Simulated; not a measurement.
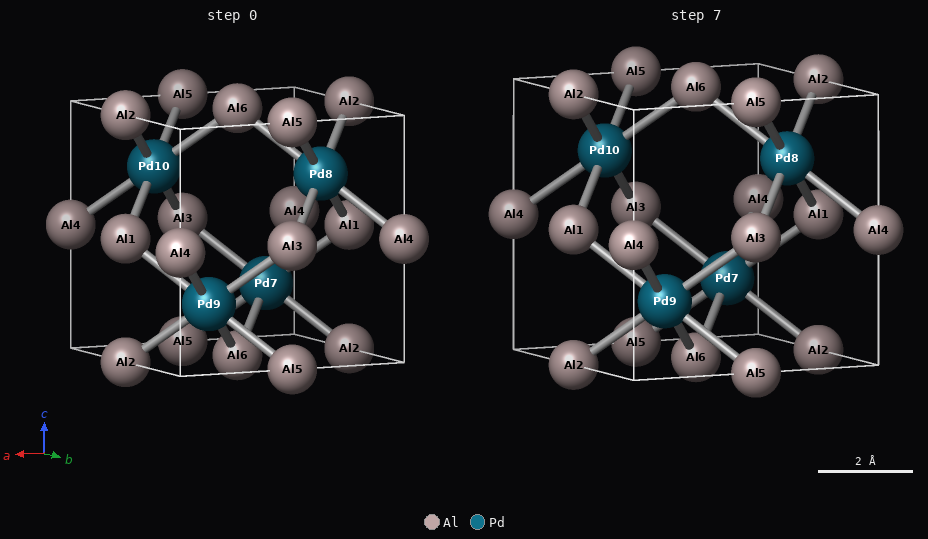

The structure of solid Al₃Pd₂ (a generated structure, set up in Pn-3m) (coarse preliminary run) before (left) and after (right) a relaxation, at one scale.

A ball-and-stick model of the cell of the calculation, seen from a free direction.

Theory: DFT PBE, scalar-relativistic, plane waves, PAW. (plane-wave cutoff 420 eV; k-point mesh 4 × 4 × 4; occupations gaussian; smearing width 0.1 eV; no spin polarisation; cell and atoms relaxed; force threshold 0.04 eV/Å; at most 70 steps)

**What changed between the two?**

No atom moves by more than 0.005 Å relative to the cell. Cell: a = b = c 5.337 → 5.843 Å (+9.5 %). Volume +31.2 %. Among the contacts that change: Al1–Pd10 2.311 → 2.530 Å. The space group stays Pn-3m (No. 224). Over 5 accepted moves (7 points after the start) the energy falls by 500 meV per atom. All forces vanish by symmetry, so only the cell relaxes. The pressure goes from 42.94 to 0.06 GPa. The SCF was repeated twice at an unchanged geometry on a basis and grid sized afresh for the cell, which shifted the energy by 7.4 meV per atom at most. The run took 99 s on 1 thread of Intel(R) Xeon(R) Processor @ 2.50GHz (Skylake/Cascade Lake), with other jobs on the host, peak memory 0.47 GiB.
